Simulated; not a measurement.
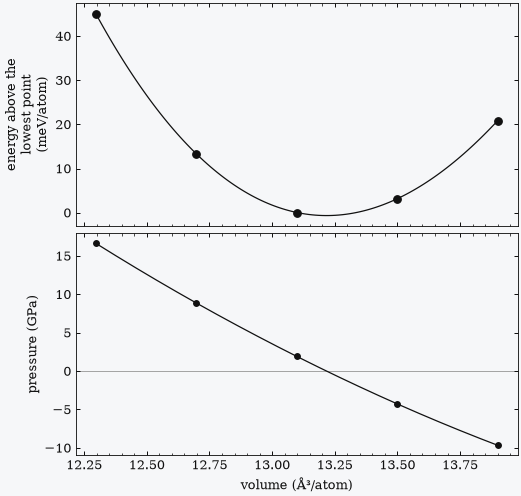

Plotted: energy above the lowest point and pressure against volume for V, space group Im-3m (No. 229) (one of a set of cubic test structures, which need not be the stable phase).

Method: equation of state of a cubic crystal from periodic Kohn-Sham density functional theory without spin, third-order Birch-Murnaghan fit to the free energies; pressure corrected for the finite basis (development build). Level: HSE06.

structure type bcc; atoms in cell 1; space group number 229; lattice centring body-centred primitive; k mesh 6×6×6; occupation method Fermi–Dirac; occupation width 0.1 eV; wave cutoff 420 eV; datasets soft-1 PAW; density tolerance 1e-10 eV; bands 11; density cutoff ratio 4; search for lower states default; exchange singularity regularized.

### How stiff is the solid, and where is its volume at rest?

A third-order Birch–Murnaghan fit gives V0 = 13.22 Å³/atom, B0 = 208 GPa.

### How does the pressure vary with volume?

It falls from 16.6 GPa at volume 12.30 Å³/atom to −9.7 GPa at 13.90 Å³/atom, and changes sign near 13.22 Å³/atom.

Limits of the calculation: coarse k-mesh, values are not converged in k.

The computed values:

```
volume (Å³/atom)  energy above the lowest point (meV/atom)  pressure (GPa)
           12.30                                      45.1            16.6
           12.70                                      13.4             8.9
           13.10                                       0.0             1.9
           13.50                                       3.2            -4.3
           13.90                                      20.8            -9.7
```
